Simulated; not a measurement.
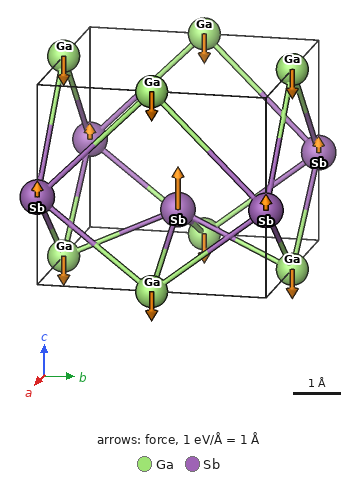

Starting geometry of solid GaSb (a generated structure, set up in P4mm) (coarse preliminary run) with the computed forces as orange arrows. A ball-and-stick model of the cell of the calculation, seen slightly off an axis.

The calculation used an electronic-structure code, DFT PBE, scalar-relativistic, plane waves, PAW. Settings: plane-wave cutoff 420 eV; k-point mesh 4 × 4 × 4; occupations gaussian; smearing width 0.1 eV; no spin polarisation; cell and atoms relaxed; force threshold 0.04 eV/Å; at most 70 steps.

Question: Is this structure relaxed? If not, where do the atoms go?

Answer: It isn't relaxed: the largest force vector, on a Sb atom, is 0.97 eV/Å. The final displacements follow the starting forces only in part (cosine between the two patterns 0.57). The energy falls by 0.990 eV per cell of the calculation in 11 accepted moves (14 points after the start). The largest force component goes from 0.97 to 0.014 eV/Å. Pressure: −1.00 GPa at the start and 0.13 GPa at the end. The line search rejected the trial steps at points 5, 11 of the run, counted from 0. At 1 point the geometry stayed and the basis and grid were re-selected for the new cell (energy shift of 2.6 meV per cell of the calculation at most each time). The atom that moves furthest relative to the cell is a Sb atom (0.77 Å along +c). Largest moves by element: Sb 0.77 Å, Ga 0.37 Å. The volume changes by −5.8 %, with a = b 5.007 → 4.567 Å (−8.8 %), c 4.409 → 4.993 Å (+13.3 %). Near-neighbour distances that change, for instance: Ga–Sb 3.166 → 4.043 Å, Ga–Sb 3.517 → 2.821 Å, Ga–Sb 2.764 → 2.821 Å. Bond angles that change, for instance: Sb–Ga–Sb 129.8° → 108.1°, Ga–Sb–Ga 129.8° → 108.1°, Ga–Sb–Ga 79.7° → 69.8°. The space group (tolerance 0.01 Å) goes from P4mm (No. 99) to P4/nmm (No. 129). Cost: 2.2 min on 1 thread of Intel(R) Xeon(R) Processor @ 2.70GHz (shared host), peak memory 0.39 GiB.
